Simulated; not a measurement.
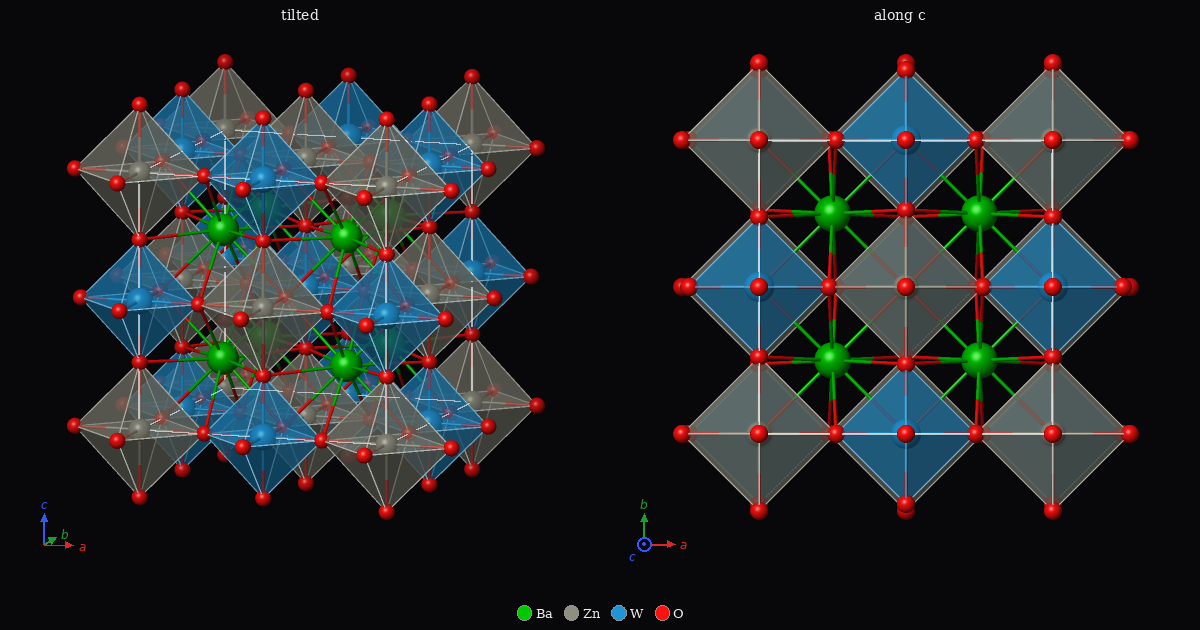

A polyhedral picture of a crystal structure, seen slightly off an axis and along the c axis. The edges of the conventional unit cell are marked. Some neighbours outside the box are added. Cell: a = 8.12 Å, b = 8.12 Å, c = 8.12 Å, α = 90.00°, β = 90.00°, γ = 90.00°.

Where the cell comes from: a generated cell, made by putting these elements into a known structure type (the compound may or may not exist in this form). No relaxation was applied. The program was used for an electronic-structure calculation on it.

**What is this?**

The material is Ba2ZnWO6. The structure has Fm-3m (No. 225) symmetry and a face-centred cubic lattice. This arrangement goes by the name double perovskite (elpasolite, K₂NaAlF₆ type). Content of the cell: 8 Ba, 4 Zn, 4 W, 24 O (Z = 4). The polyhedra are WO6 octahedra and ZnO6 octahedra; they share corners. The neighbours of Ba are twelve O in a cuboctahedral arrangement at about 2.9 Å. About every Zn there are six O in an octahedral arrangement at about 2.1 Å. The coordination shell of W holds six O in an octahedral arrangement at about 1.9 Å. O bonds to four Ba, one Zn and one W in a distorted octahedral arrangement (about 2.9 Å to Ba, 2.1 Å to Zn, 1.9 Å to W).

Results below were computed with DFT, PAW plane waves, PBEsol; the settings were wavefunction cutoff 420 eV, k-points about 0.22 Å⁻¹ apart, Methfessel-Paxton smearing of 0.11 eV, no spin polarisation.

**Predict the gap.**

A semiconductor at this level, with a gap of 2.99 eV on the k-mesh.

**State the Bader charges by element.**

Ba +1.56 e; Zn +1.32 e; W +2.91 e; O -1.22 e.

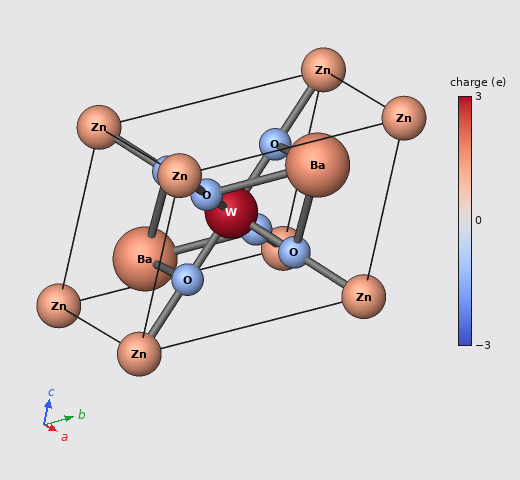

The atoms coloured by those charges. The run's cell of 10 atoms is drawn, so axes and origin can differ from the first picture.

**Can this geometry be taken as optimised?**

No. The largest force is 0.12 eV/Å, on O. The pressure is -2.5 GPa, so the cell would contract.

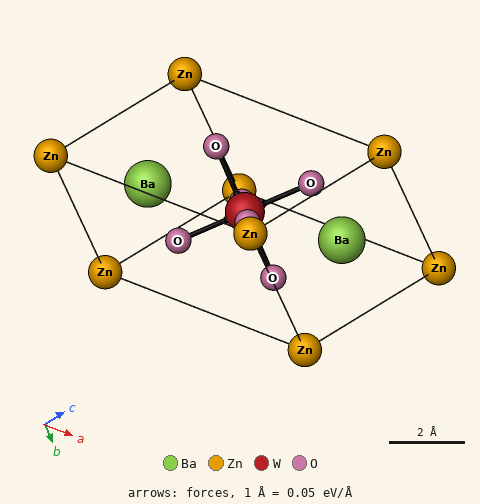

The forces as arrows. The run's cell of 10 atoms is drawn, so axes and origin can differ from the first picture.

Timing: the run behind this (10 atoms in its input) needed 80 s (wall time) on one thread (processor not recorded). The program was a development build.
